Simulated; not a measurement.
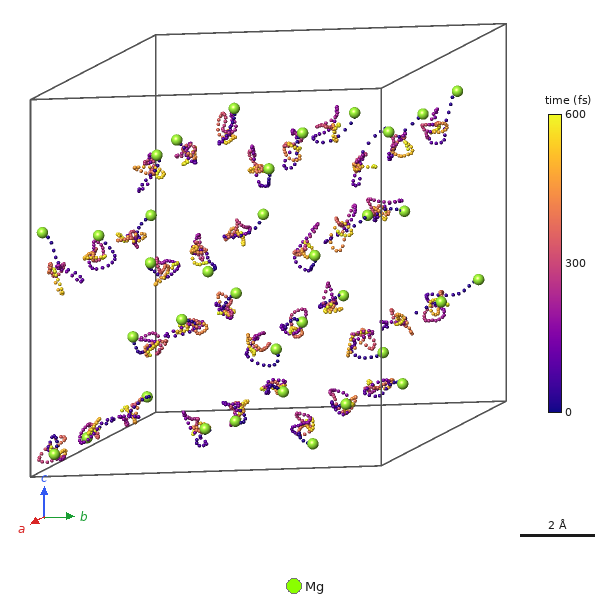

First-principles dynamics of a 36-atom cell of Mg, 600 fs long. It starts from the last geometry of an earlier run, with fresh velocities. Dots mark each atom's position at evenly spaced times, coloured by time; spheres stand at the starting positions. Seen slightly off an axis in the simulation cell.

Level of theory: DFT PBE, scalar-relativistic, plane waves, PAW. Run with plane-wave cutoff 420 eV; k-point mesh 2 × 2 × 1; Fermi-Dirac smearing 0.11 eV; low-accuracy preset; Langevin thermostat and barostat (NPT); set temperature 910 K; time step 2 fs; friction 0.01 per fs; target pressure 20 GPa.

**How do the atoms move?**

Root-mean-square distances from the starting positions over the second half, with the common drift of all atoms taken out: Mg 0.63 Å. Against the typical shortest distance between atoms in the first frame, about 2.7 Å these are large excursions, but over 600 fs one can't yet tell strong vibration from the start of diffusion. The mean temperature in the second half is 1068 K (standard deviation 118 K). The potential energy in the second half lies on average 176 meV per atom above the first frame. The mean pressure there is 19.6 GPa. The volume ends −23.6 % from the start. The conserved quantity stays between −0.3 and 0.17 meV per atom of its start. A straight-line fit has a slope that amounts to +0.26 meV per atom over 600 fs (0.2 % of the mean kinetic energy), its mean offset in the second half is under 0.1 %, and the ripple about the line is 0.3 % of the kinetic energy's fluctuation. With a drift under 2 % and a ripple under 7 %, the integration is accurate.

Limits of the set-up: the k-point mesh may be coarse for a cell with partly filled bands; the program's low-accuracy preset was used.

The PBE dynamics run behind this (36 atoms in its input) needed 13 min of wall time on 4 threads of AMD EPYC 9R45 (Zen 5), with a peak memory of 3.3 GiB. The command was `dft run input.yaml --threads 4 --pin off --max-ram 10240MiB --backend cpu --events-out ev --progress --plain --runs-dir out`. The host was shared with other jobs. The program was a development build.
